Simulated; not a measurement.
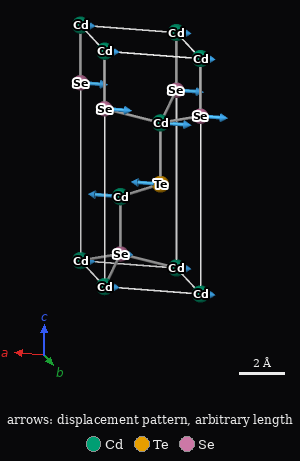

One vibrational mode of a crystal of Cd₃TeSe₂ (a generated structure) at the zone centre. Displacements are drawn as blue arrows; their common scale and sign are arbitrary. Style: ball-and-stick. Shown: the cell of the calculation, from a free direction.

Computed with DFT PBE, scalar-relativistic, plane waves, PAW.

Input
```yaml
crystal:
  lattice:
    - [4.4814861153, -2.89e-08, 0.0]
    - [-2.2407430327, 3.881080837, 0.0]
    - [0.0, 0.0, 10.9796726365]
  atoms:
    - { symbol: Cd, position: [0.0, 0.0, 0.0003679731] }
    - { symbol: Cd, position: [0.3333333333, 0.6666666667, 0.6797265191] }
    - { symbol: Cd, position: [0.6666666667, 0.3333333333, 0.3193012258] }
    - { symbol: Te, position: [0.3333333333, 0.6666666667, 0.4193450136] }
    - { symbol: Se, position: [0.0, 0.0, 0.7556013403] }
    - { symbol: Se, position: [0.6666666667, 0.3333333333, 0.0756579281] }
basis:
  ecutwfc: 420
kpoints:
  mp_grid: { grid: [12, 12, 4] }
hamiltonian:
  xc: pbe
scf:
  occupations: { method: gaussian, width: 0.01 }
output:
  eigenvalues: true
phonons:
  method: dfpt
  eigenvectors: true
  qmesh: [2, 2, 1]
  temperatures: { t_max: 1000, t_step: 100 }
  qpath:
    path:
      - [[0.0, 0.0, 0.0], [0.5, 0.0, 0.0], [0.33333333, 0.33333333, 0.0], [0.0, 0.0, 0.0], [0.0, 0.0, 0.5], [0.5, 0.0, 0.5], [0.33333333, 0.33333333, 0.5], [0.0, 0.0, 0.5]]
      - [[0.5, 0.0, 0.5], [0.5, 0.0, 0.0]]
      - [[0.33333333, 0.33333333, 0.5], [0.33333333, 0.33333333, 0.0]]
    npoints: 8
```

Command:
```bash
dft run input.yaml --threads 4 --pin off --max-ram 8192MiB --backend cpu --events-out ev --progress --plain --runs-dir out
```

Frequencies are those without the non-analytic (LO–TO) term.

Question: Give the symmetry, activity and frequency of this mode.

Answer: This is the E mode (doubly degenerate; one member of the set is drawn) at 28 cm⁻¹, the lowest optical level, infrared- and Raman-active by symmetry. The Cd (1c) and Te sublattices move against the Cd (1b) and Se (1a) and Cd (1a) and Se (1c) sublattices, along a; it mainly bends the Cd–Se, Cd–Te bonds; the kinetic energy is shared as Cd 58 %, Te 27 %, Se 15 %.

Timing: a run of the PBE phonon calculation behind this took 31 min (wall time) on 4 threads of Arm Neoverse V2, with a peak memory of 4.4 GiB. The host was shared with other jobs. The program was a development build.
